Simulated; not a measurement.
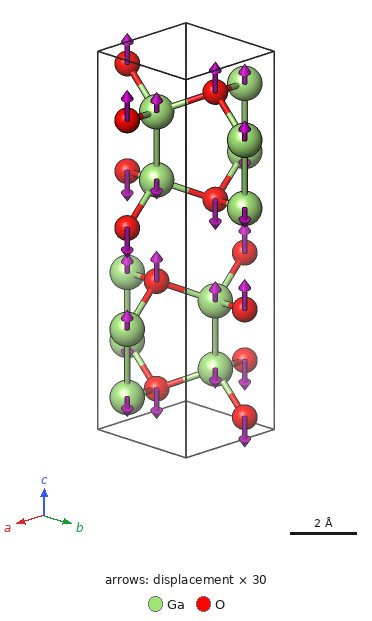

A relaxation of a crystal of GaO (a generated structure, set up in P6_3/mmc). The starting structure is drawn; purple arrows show the displacements (the part carried along by the change of the cell is left out), 30 times their true length.

The picture is a ball-and-stick view of the cell of the calculation, seen from a free direction.

Case: volume × 0.98, shape and atoms relaxed.

The calculation used an electronic-structure code, DFT PBE, scalar-relativistic, plane waves, PAW. (plane-wave cutoff 420 eV; k-point mesh 12 × 12 × 2; occupations fixed; no spin polarisation; cell relaxed at fixed volume; force threshold 0.001 eV/Å; at most 60 steps)

Describe the change and its energy.

The largest moves relative to the cell, 0.037 Å, are those of O atoms. Largest moves by element: O 0.037 Å, Ga 0.024 Å. The drawn cell changes at constant volume: a = b 3.084 → 3.105 Å (+0.7 %), c 13.821 → 13.638 Å (−1.3 %). Among the contacts that change: Ga–Ga 2.489 → 2.504 Å, Ga–O 1.922 → 1.934 Å. The space group stays P6_3/mmc (No. 194). The energy falls by 2.0 meV per atom in 4 accepted moves (6 points after the start). The largest force component goes from 0.19 to 0.00011 eV/Å. Pressure: 2.39 GPa at the start and 0.23 GPa at the end. At 2 points the geometry stayed and the basis and grid were re-selected for the new cell (energy shift of less than 0.05 meV per atom at most each time). The run took 94 s on 2 threads of Intel(R) Xeon(R) Processor @ 2.50GHz (Skylake/Cascade Lake), on a shared host, peak memory 0.53 GiB.

Limits of the set-up: without a dispersion correction the spacing of layers or molecules that only dispersion holds together is unreliable.
